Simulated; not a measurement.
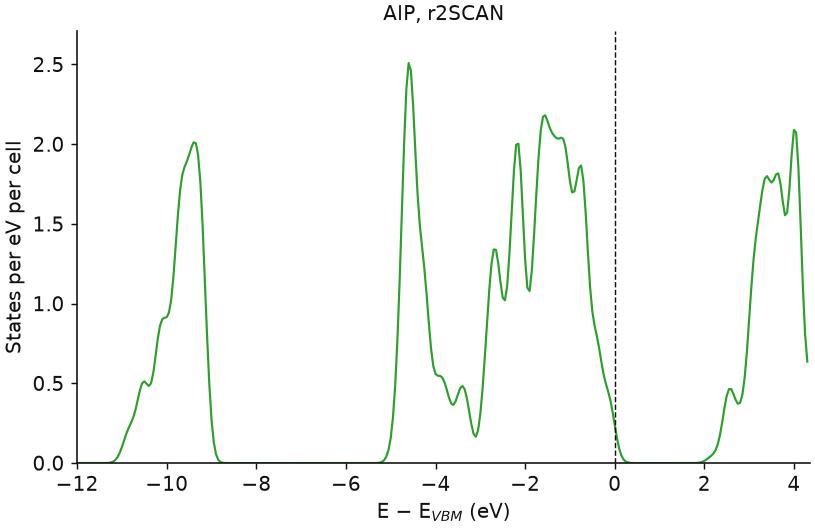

Write a caption that states what the plot shows.

Density of states of AlP, space group F-43m (No. 216), 2 atoms in the cell, zincblende type, hydrostatic strain +6.0%. Level of theory: DFT, r2SCAN, plane waves, PAW, no spin polarisation, 8×8×8 k mesh, 500 eV cutoff. Energies are counted from the top of the valence band. The curve is built from the levels of the k mesh with Gaussians 0.3 eV wide, which also blur the band edges.

There is a gap; over the k points computed it is 2.18 eV (indirect; the smallest direct gap is 2.37 eV). The upper group of valence states starts about 4.9 eV under the valence-band top, with a gap beneath it; it holds about 6 electrons a cell.

The cell is at −11 GPa in this functional.

Cost: the r2SCAN single point behind this (2 atoms in its input) took 1.7 s of wall time on 4 threads (processor not recorded). The program was a development build.
